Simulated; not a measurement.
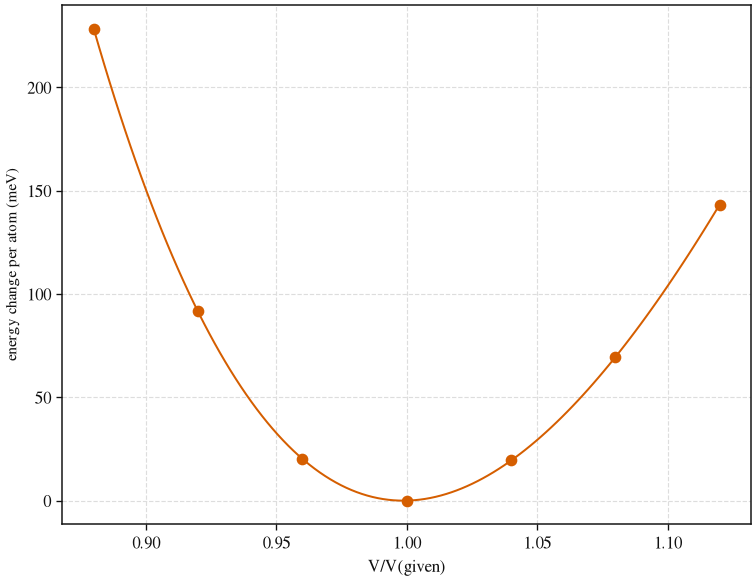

The picture above shows the energy change per atom against V/V(given).

How it was computed, with an electronic-structure code: plane-wave DFT, scalar-relativistic PAW made under PBE with cores redone for the functional, no dispersion; the given relaxed cell is scaled uniformly, energy at zero smearing counts from the unscaled cell, pressure at the given Fermi-Dirac smearing is positive in compression. Level: LDA, no spin polarisation.

### For which of these solids was it computed?
A. Pt, Pm-3m (No. 221), 17.0 Å³/atom
B. Re, Fm-3m (No. 225), 14.4 Å³/atom
C. Sb, P6_3/mmc (No. 194), 25.7 Å³/atom

A, Pt: energy change per atom from 0 meV to 229 meV, V0 16.96 Å³/atom, B0 234 GPa. The others give: Re, energy change per atom from 0 meV to 329 meV, V0 14.38 Å³/atom, B0 404 GPa; Sb, energy change per atom from 0 meV to 107 meV, V0 25.74 Å³/atom, B0 70.1 GPa.

Run times: 21 timed runs behind this needed 0.63 to 8.4 s of wall time each (median 0.89 s), on 2 threads of Arm Neoverse V1 or Arm Neoverse V2. The hosts were shared, and the program was a development build.
